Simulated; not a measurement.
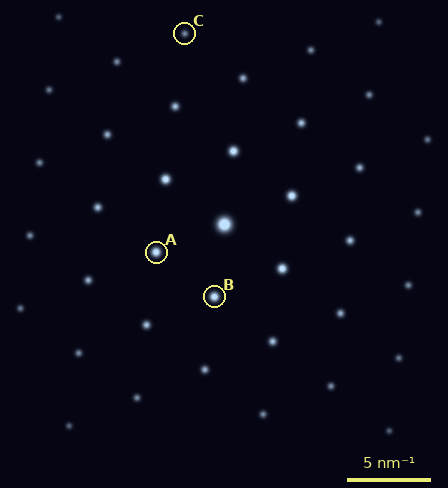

Computed electron diffraction pattern, 80 kV, single scattering only, B = 0.3 Å². The zone axis points towards the electron source and the pattern is seen from the source side.

BiTe, space group Fm-3m (No. 225), a = 6.39 Å. Structure: the input geometry of an electronic-structure calculation (not necessarily at equilibrium).

Spot A is indexed -2 0 2 and spot B 0 -2 2.

**Give hkl for C.**

C = A − 3B = -2 6 -4 (d = 0.854 Å).

**Which zone axis is this?**

The cross product of A and B is parallel to [111]; every spot obeys hu + kv + lw = 0.

**What are the spacings of A and B and the angle between them?**

d(A) = 2.259 Å, d(B) = 2.259 Å, and the angle is 60.0°.

Time and hardware: the PBEsol single point behind this (2 atoms in its input) needed 4.1 s of wall time on 4 threads (processor not recorded). The program was a development build.
